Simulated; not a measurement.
Al2CoO4: field-gradient calculation (part 2 of 2)

Al2CoO4 (Fd-3m, 14 atoms in the cell); DFT, PBE+U, plane-wave PAW, default files, scalar-relativistic, frozen cores, Ueff = 3.4 eV on Co d, spin-polarised; cutoff 420 eV, 7×7×7 k-mesh, Fermi–Dirac smearing of 0.02 eV, collinear spins. It belongs to a series of runs on one base structure; here: Hubbard U on the d shell, antiparallel start moments at the relaxed positions.

Geometry of the input (Å; fractional positions):
```
0.0000  4.0402  4.0402
4.0402  0.0000  4.0402
4.0402  4.0402  0.0000
Al 0.1250  0.6250  0.1250
Al 0.6250  0.1250  0.1250
Al 0.1250  0.1250  0.6250
Al 0.1250  0.1250  0.1250
Co 0.5000  0.5000  0.5000
Co 0.7500  0.7500  0.7500
O  0.8890  0.3330  0.8890
O  0.3610  0.3610  0.3610
O  0.8890  0.8890  0.3330
O  0.3330  0.8890  0.8890
O  0.9170  0.3610  0.3610
O  0.3610  0.3610  0.9170
O  0.8890  0.8890  0.8890
O  0.3610  0.9170  0.3610
```

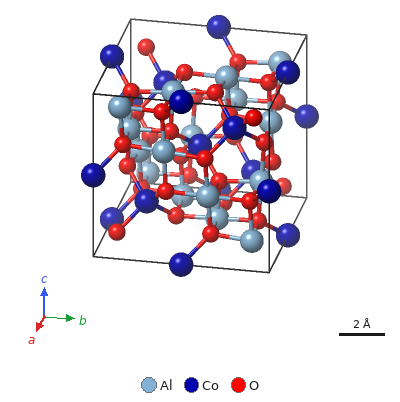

Fig. 1: The structure as given in the input (ball-and-stick view of the cell 4 times as large as that of the calculation, set on its symmetry axes, seen at an oblique angle).

## The program's output, continued
```
k-points: 52 of 343 (time reversal used)
Initial density: read from a saved state, or passed on in memory by an earlier SCF of this step, an earlier step, the calling program or the single point that the run made first
Starting moments: Σ|m| = 6 μB on 2 of 14 sites; this step starts from the density that it was given
Initial wavefunctions: those read from a saved state, or passed on in memory by an earlier step or the calling program
iter 1 solved again at ethr=1.25e-11 eV; its pass at ethr=1.06e-6 eV (dr2=1.18e-8 eV) is discarded
SCF iter   1: F=—  HF=-16953.458632 eV  |F-HF|=—  |Δ(HF+E_count)|=         —  Δρ=2.49e-6 (↑2.49e-6 ↓1.28e-6)  dr2=1.18e-8  dr2_m=7.90e-10  M=0.000 μB ∫|m|=5.958 μB  ethr=1.25e-11  ⟨swp⟩=1.0  Hψ=25789  notcnv=0
preconditioner: auto → Resta (q_TF=auto, 2.579 Å⁻¹)  ε∞=4.6  [insulator: Δε(μ)=3.639 eV  Ē_g=15.116 eV  σ=0.020 eV  W_gap=1.00  n_scr=26 (ndim 8)  ℏωp=28.6 eV  f_vac=0.000  D(μ)=0.00/eV (n_scr^D=0)  ε∞_Penn≈4.6]
spin=Collinear: Resta preconditioning applied to the charge; magnetization (m = ρ↑ − ρ↓) channel mixes plain (no charge-response kernel on spin).
an SCF along what the orbitals of the run's state read of its open shells (or to have them read: on a GPU, or by another smearing), with 20 of the crystal's symmetry operations given up (52 k-points in place of 20), reached no lower state that the run goes on to. This is no proof of a minimum
SCF converged after 14 iterations
Magnetization: 0.0000 μB (47.0000 up, 47.0000 down)
Absolute magnetization: 5.9544 μB (∫|ρ↑−ρ↓|, with the PAW one-centre terms)
Spin contamination: 2.9972 ħ² per cell (⟨S²⟩ above its minimum at these occupations)
Per-site moments (μB) at R_I (Å): [(-2.4987573967249688e-8, 0.7893602428184856), (-2.498757394255641e-8, 0.7893602428184856), (-2.498757384194816e-8, 0.7893602428184856), (-2.4987573918096882e-8, 0.7893602428184857), (2.433475858923592, 0.8025377619408094), (-2.4334748293989557, 0.8025377619408094), (-0.045565747927984644, 0.7893602428184857), (0.04556470913739561, 0.7893602428184859), (-0.045565747927984186, 0.7893602428184857), (-0.0455657479279846, 0.7893602428184857), (0.045564709137395305, 0.7893602428184856), (0.045564709137395715, 0.7893602428184856), (-0.04556574792798508, 0.7893602428184858), (0.04556470913739518, 0.7893602428184856)]
Free energy (F): -16953.458632 eV
Harris-Foulkes:  -16953.458632 eV  (|F-HF|=4.00e-9)
Internal energy: -16953.458632 eV  (E = F + TS)
E sigma→0 (E₀):  -16953.458632 eV
Fermi energy:    10.636587 eV
--- Per-component energies (eV) ---
  E_band       = -713.858096
  E_kinetic    = 2422.347277
  E_local      = -10683.378169  (includes V_loc(G=0)·N_el)
  E_nonlocal   = 1351.910370
  E_hartree    = 4397.093781
  E_xc         = -1071.961999
  E_vxc        = -1285.983542  (∫ρ·V_xc dr)
  E_hubbard    = 1.103738  (on-site DFT+U / exact-exchange correction)
  E_vhub       = -22.543458  (the Hubbard potential's part of the band-sum identity)
  E_paw        = -6175.965583  (= ΣΔE_a)
  E_vpaw       = -1290.419144  (= ΣTr[D̂ρ^β])
  E_aug_tail   = 0.020476  (compensation charges beyond the density's cutoff)
  E_ewald      = -7194.628522
  E_smearing   = -0.000000  (= −TS)
  E_closure    = -0.000000  (closes the sum)
  Σ components = -16953.458632   (vs F -16953.458632, Δ=0.00e0)
--- Forces (eV/Å), atoms counted from 1 ---
  atom   1  Al    -0.00001105     0.00001105    -0.00001105
  atom   2  Al     0.00001105    -0.00001105    -0.00001105
  atom   3  Al    -0.00001105    -0.00001105     0.00001105
  atom   4  Al     0.00001105     0.00001105     0.00001105
  atom   5  Co    -0.00000000     0.00000000    -0.00000000
  atom   6  Co     0.00000000    -0.00000000    -0.00000000
  atom   7  O     -0.08232836     0.08232836    -0.08232836
  atom   8  O     -0.08233563    -0.08233563    -0.08233563
  atom   9  O     -0.08232836    -0.08232836     0.08232836
  atom  10  O      0.08232836    -0.08232836    -0.08232836
  atom  11  O     -0.08233563     0.08233563     0.08233563
  atom  12  O      0.08233563     0.08233563    -0.08233563
  atom  13  O      0.08232836     0.08232836     0.08232836
  atom  14  O      0.08233563    -0.08233563     0.08233563
  max |Σ_I F_I| component: 2.78e-17 eV/Å
--- Stress (GPa, compression-positive) ---
        8.176096      -0.000000      -0.000000
       -0.000000       8.176096       0.000000
       -0.000000       0.000000       8.176096
  P = ⅓ Tr σ = 8.1761 GPa (81.761 kbar)
--- PAW observables at the nuclei: V_zz in 10²¹ V/m², potentials from the cell's mean, atoms counted from 1 ---
  atom   1  Al V_zz =    -1.054423   η = 0.0000   by run symmetry: allowed   C_q = -3.7377 MHz
            electrostatic potential = -1231.475419 V   contact ρ = 10078.627790 e/Å³   contact ρ_s (e/Å³): all electrons -0.000000, valence -0.000000
  atom   2  Al V_zz =    -1.054423   η = 0.0000   by run symmetry: allowed   C_q = -3.7377 MHz
            electrostatic potential = -1231.475419 V   contact ρ = 10078.627790 e/Å³   contact ρ_s (e/Å³): all electrons -0.000000, valence -0.000000
  atom   3  Al V_zz =    -1.054423   η = 0.0000   by run symmetry: allowed   C_q = -3.7377 MHz
            electrostatic potential = -1231.475419 V   contact ρ = 10078.627790 e/Å³   contact ρ_s (e/Å³): all electrons -0.000000, valence -0.000000
  atom   4  Al V_zz =    -1.054423   η = 0.0000   by run symmetry: allowed   C_q = -3.7377 MHz
            electrostatic potential = -1231.475419 V   contact ρ = 10078.627790 e/Å³   contact ρ_s (e/Å³): all electrons -0.000000, valence -0.000000
  atom   5  Co V_zz =    +0.000000   η = 0.0000   by run symmetry: forbidden   C_q = +0.0000 MHz
            electrostatic potential = -3384.995583 V   contact ρ = 114678.374747 e/Å³   contact ρ_s (e/Å³): all electrons -2.476625, valence +4.185517
  atom   6  Co V_zz =    -0.000000   η = 0.0000   by run symmetry: forbidden   C_q = -0.0000 MHz
            electrostatic potential = -3384.996718 V   contact ρ = 114678.374185 e/Å³   contact ρ_s (e/Å³): all electrons +2.476638, valence -4.185509
  atom   7  O  V_zz =    +1.256179   η = 0.0000   by run symmetry: allowed   C_q = -0.7770 MHz
            electrostatic potential = -625.183102 V   contact ρ = 2154.819905 e/Å³   contact ρ_s (e/Å³): all electrons -0.382281, valence -0.447220
  atom   8  O  V_zz =    +1.256104   η = 0.0000   by run symmetry: allowed   C_q = -0.7769 MHz
            electrostatic potential = -625.183010 V   contact ρ = 2154.819864 e/Å³   contact ρ_s (e/Å³): all electrons +0.382283, valence +0.447220
  atom   9  O  V_zz =    +1.256179   η = 0.0000   by run symmetry: allowed   C_q = -0.7770 MHz
            electrostatic potential = -625.183102 V   contact ρ = 2154.819905 e/Å³   contact ρ_s (e/Å³): all electrons -0.382281, valence -0.447220
  atom  10  O  V_zz =    +1.256179   η = 0.0000   by run symmetry: allowed   C_q = -0.7770 MHz
            electrostatic potential = -625.183102 V   contact ρ = 2154.819905 e/Å³   contact ρ_s (e/Å³): all electrons -0.382281, valence -0.447220
  atom  11  O  V_zz =    +1.256104   η = 0.0000   by run symmetry: allowed   C_q = -0.7769 MHz
            electrostatic potential = -625.183010 V   contact ρ = 2154.819864 e/Å³   contact ρ_s (e/Å³): all electrons +0.382283, valence +0.447220
  atom  12  O  V_zz =    +1.256104   η = 0.0000   by run symmetry: allowed   C_q = -0.7769 MHz
            electrostatic potential = -625.183010 V   contact ρ = 2154.819864 e/Å³   contact ρ_s (e/Å³): all electrons +0.382283, valence +0.447220
  atom  13  O  V_zz =    +1.256179   η = 0.0000   by run symmetry: allowed   C_q = -0.7770 MHz
            electrostatic potential = -625.183102 V   contact ρ = 2154.819905 e/Å³   contact ρ_s (e/Å³): all electrons -0.382281, valence -0.447220
  atom  14  O  V_zz =    +1.256104   η = 0.0000   by run symmetry: allowed   C_q = -0.7769 MHz
            electrostatic potential = -625.183010 V   contact ρ = 2154.819864 e/Å³   contact ρ_s (e/Å³): all electrons +0.382283, valence +0.447220
--- Band table (eV; the first three rows and the last of 40) ---
  k-point 0 ↑: bands = ["-86.5448", "-83.3731", "-49.8302", "-49.8302", "-49.8302", "-46.7261", "-46.7261", "-46.7261", "-10.7649", "-9.2702", "-8.7196", "-8.7196", "-8.7196", "-8.3406", "-8.3406", "-8.3406", "1.9805", "2.2022", "2.2022", "2.2022", "2.6656", "2.6656", "2.7212", "4.2396", "4.2396", "4.2396", "5.7696", "5.7696", "5.7696", "5.8571", "5.8571", "6.2827", "6.2827", "6.2827", "6.9782", "6.9782", "6.9782", "7.2339", "7.2339", "7.2586", "7.2586", "7.2586", "8.3320", "8.3320", "8.5688", "8.5688", "8.5688", "12.8038", "12.8038", "12.8038", "12.9023", "16.8612", "16.8612", "16.8612", "17.1339", "17.1339", "17.1339", "17.6518", "18.3507", "19.4356", "19.4356", "20.8448", "20.8448", "20.8448"]
  k-point 1 ↑: bands = ["-86.5448", "-83.3731", "-49.8302", "-49.8302", "-49.8302", "-46.7261", "-46.7261", "-46.7261", "-10.7084", "-9.3207", "-8.7731", "-8.7063", "-8.7063", "-8.3595", "-8.3595", "-8.3253", "2.0644", "2.2664", "2.2664", "2.3290", "2.7580", "2.7694", "2.7694", "4.2382", "4.2382", "4.3389", "5.6221", "5.6618", "5.6618", "5.8714", "5.8714", "6.1345", "6.1345", "6.3204", "6.7767", "6.9378", "6.9378", "7.0584", "7.0584", "7.2120", "7.3712", "7.3712", "8.3030", "8.3809", "8.3809", "8.5603", "8.5603", "12.7183", "12.8139", "12.8139", "13.2517", "16.6341", "17.0472", "17.0472", "17.2594", "17.3957", "17.3957", "18.0174", "18.6730", "19.5640", "19.5640", "20.7094", "20.7805", "20.7805"]
  k-point 2 ↑: bands = ["-86.5447", "-83.3730", "-49.8302", "-49.8302", "-49.8302", "-46.7261", "-46.7261", "-46.7260", "-10.5540", "-9.4839", "-8.8511", "-8.6698", "-8.6698", "-8.4087", "-8.4087", "-8.3104", "2.2564", "2.4265", "2.4265", "2.6320", "2.9220", "3.0417", "3.0417", "4.2476", "4.2476", "4.4727", "5.3115", "5.3839", "5.3839", "5.7055", "5.7055", "5.9337", "5.9337", "6.3995", "6.4234", "6.7862", "6.7862", "6.9576", "6.9576", "7.0893", "7.4841", "7.4841", "7.6729", "8.4388", "8.4388", "8.5495", "8.5495", "12.5666", "12.8312", "12.8312", "14.0500", "16.2925", "17.3375", "17.4936", "17.4936", "18.0770", "18.0770", "18.8286", "19.4394", "19.8745", "19.8745", "20.4895", "20.5891", "20.5891"]
  k-point 19 ↓: bands = ["-86.5450", "-83.3728", "-49.8304", "-49.8304", "-49.8304", "-46.7258", "-46.7258", "-46.7258", "-10.0882", "-9.8790", "-8.9952", "-8.8470", "-8.5672", "-8.4311", "-8.3774", "-8.3290", "2.4732", "2.9156", "3.1016", "3.1838", "3.3334", "3.7033", "3.7778", "3.9233", "4.2522", "4.2835", "4.5347", "4.6086", "4.9480", "5.1527", "5.4414", "5.8052", "6.1272", "6.1978", "6.2666", "6.4287", "6.6207", "6.7656", "6.8799", "6.8977", "7.0642", "7.3579", "7.7533", "8.0090", "8.3185", "8.4832", "8.7180", "12.5892", "12.6451", "12.7853", "16.0311", "16.3999", "16.9645", "17.7232", "18.9005", "18.9162", "19.6266", "19.9070", "20.0024", "20.1789", "20.4596", "20.7622", "20.8909", "21.1350"]
Occupation matrices written to [file]
--- Löwdin populations: 14 sites ---
  site symbol       q [e]    m [muB]
     0     Al      1.7874    -0.0000
     1     Al      1.7874    -0.0000
     2     Al      1.7874    -0.0000
     3     Al      1.7874    -0.0000
     4     Co     15.7069     2.6558
     5     Co     15.7069    -2.6558
     6      O      6.8511    -0.0717
     7      O      6.8511     0.0717
     8      O      6.8511    -0.0717
     9      O      6.8511    -0.0717
    10      O      6.8511     0.0717
    11      O      6.8511     0.0717
    12      O      6.8511    -0.0717
    13      O      6.8511     0.0717
  spilling = 0.006682 (of n_electrons = 94.000000)
```

## Summary

```tsv
quantity	value
outcome	converged
space group (tolerance 0.01 Å)	Fd-3m (227)
electrons treated	94
free energy	−16953.4586 eV
Fermi energy	10.637 eV
gap on the k-point mesh	3.64 eV
net moment of the cell	0.00 μB
integrated absolute moment	5.95 μB
pressure	8.18 GPa
field gradient V_zz (10²¹ V/m²)	Al −1.05, Al −1.05, Al −1.05, Al −1.05, Co 0.0000, Co 0.0000, O 1.26, O 1.26 (the first 8 of 14 sites)
largest force (length of the vector), held atoms and coordinates included	0.143 eV/Å
hardware	4 threads of Intel Xeon (Granite Rapids), 64 GiB of memory available, shared host
wall time	17 s (CPU time 61 s)
peak memory	1.6 GiB
```

The cell is under a pressure of 8.2 GPa at this level, so it is not at its equilibrium volume.
